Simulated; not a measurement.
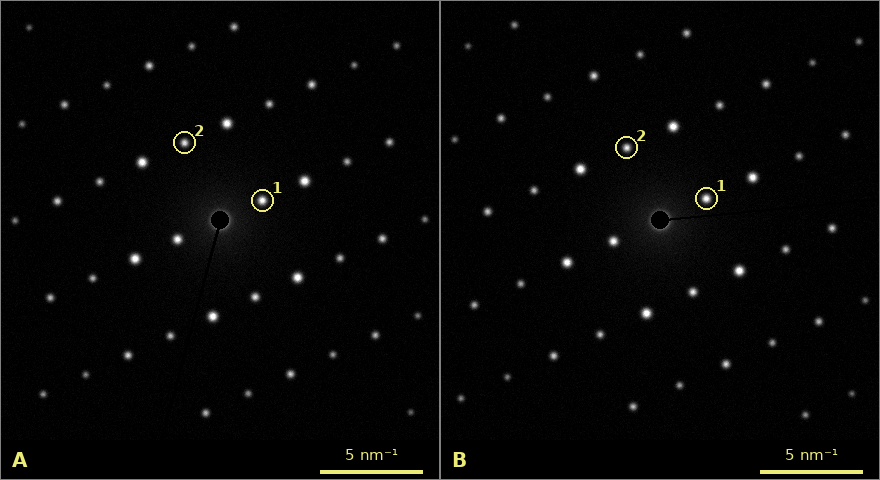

Kinematic electron diffraction patterns (120 kV, B = 0.5 Å², same scale) along [011] of the run's own cell, for the start and the end of one relaxation of PtS2 with DFT PBE, scalar-relativistic, plane waves, PAW. k mesh 10×10×16. The start is a generated model structure, and the relaxation ends in the nearest stationary point of its symmetry, not necessarily the ground state. Spot 1 is -1 0 0 and spot 2 is 0 -1 1 in both.

Start structure:

```yaml
crystal:
  lattice:
    - [4.35361, 0.00000, 0.00000]
    - [0.00000, 4.35361, 0.00000]
    - [0.00000, 0.00000, 2.86797]
  atoms:
    - { symbol: Pt, position: [0.00000, 0.00000, 0.00000] }
    - { symbol: S, position: [0.00000, 0.50000, 0.50000] }
    - { symbol: S, position: [0.50000, 0.00000, 0.50000] }
```

Which pattern belongs to the start structure, and which to the relaxed one?

Answer. A is the start: its cell gives d(1) = 4.354 Å, d(2) = 2.395 Å and an angle of 90.0°. B is the relaxed structure, with d(1) = 3.978 Å (-8.6 %), d(2) = 2.561 Å (+6.9 %) and 90.0°.

Summarise the relaxation behind the change.

Answer. The volume changed by -2.6 % to 17.65 Å³ an atom; the fractional coordinates hardly changed; the space group stayed P4/mmm (No. 123); the free energy fell by 62 meV an atom. Relaxed cell: a = 3.978 Å, b = 3.978 Å, c = 3.346 Å, α = 90.00°, β = 90.00°, γ = 90.00°.

Run time: the PBE cell relaxation behind this (3 atoms in its input) took 89 s (wall time) on one thread of Arm Neoverse V2, with a peak memory of 0.44 GiB. Launch command: `dft run input.yaml --threads 1 --pin off --max-ram 2560MiB --backend cpu --events-out ev --progress --plain --runs-dir out`. The host was shared with other jobs. The program was a development build.
